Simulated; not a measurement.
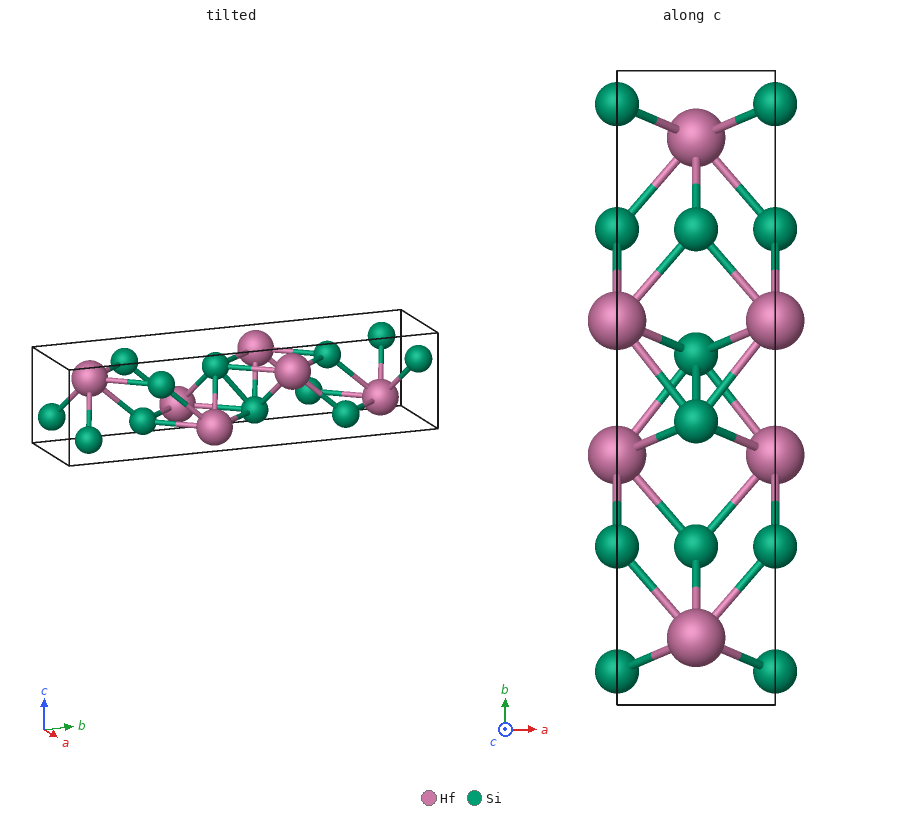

Shown here is a ball-and-stick view of the crystal, taken slightly off an axis and along the c axis. The frame is the conventional unit cell; atoms at its boundary are shown with their periodic copies. Cell: a = 3.65 Å, b = 14.62 Å, c = 3.65 Å, α = 90.00°, β = 90.00°, γ = 90.00°.

It goes back to a structure type known for this compound. Earlier steps of the study, as a rule a relaxation of our own, may have changed the cell and positions, so they can lie some per cent off the listed ones. The program was used for an electronic-structure calculation on it.

Question: Explain the picture.

Answer: Chemical formula HfSi2. It takes space group Cmcm (No. 63) on a base-centred orthorhombic lattice. The cell comprises 4 formula units: 4 Hf, 8 Si.

Theory: DFT r2SCAN, scalar-relativistic, plane waves, PAW. Numerical settings: E_cut = 500 eV, k-points about 0.22 Å⁻¹ apart, Gaussian smearing of 0.05 eV, no spin polarisation.

Question: Predict the gap.

Answer: A metal: bands cross the Fermi level.

Question: How charged are the atoms, by the Bader scheme?

Answer: Hf +1.45 e; Si -0.89 to -0.57 e.

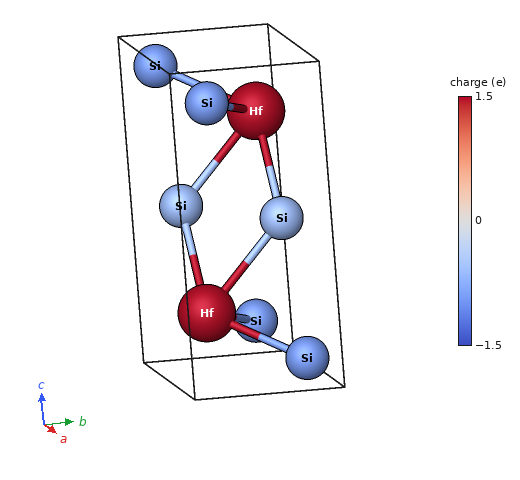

The atoms coloured by those charges. The run's cell of 6 atoms is drawn in a reduced setting, so axes and origin can differ from the first picture.

Question: Are forces and stress small enough to call this relaxed?

Answer: Yes. All forces vanish to within 0.01 eV/Å. The pressure is 0.0 GPa, close to zero.

Run time: the r2SCAN single point behind this (6 atoms in its input) took 66 s of wall time on 4 threads of Arm Neoverse V2, with a peak memory of 1.4 GiB. The command was `dft run input.yaml --threads 4 --pin off --max-ram 7168MiB --backend cpu --events-out ev --progress --plain --runs-dir out`. The host was shared, so the time is rough. The program was a development build.
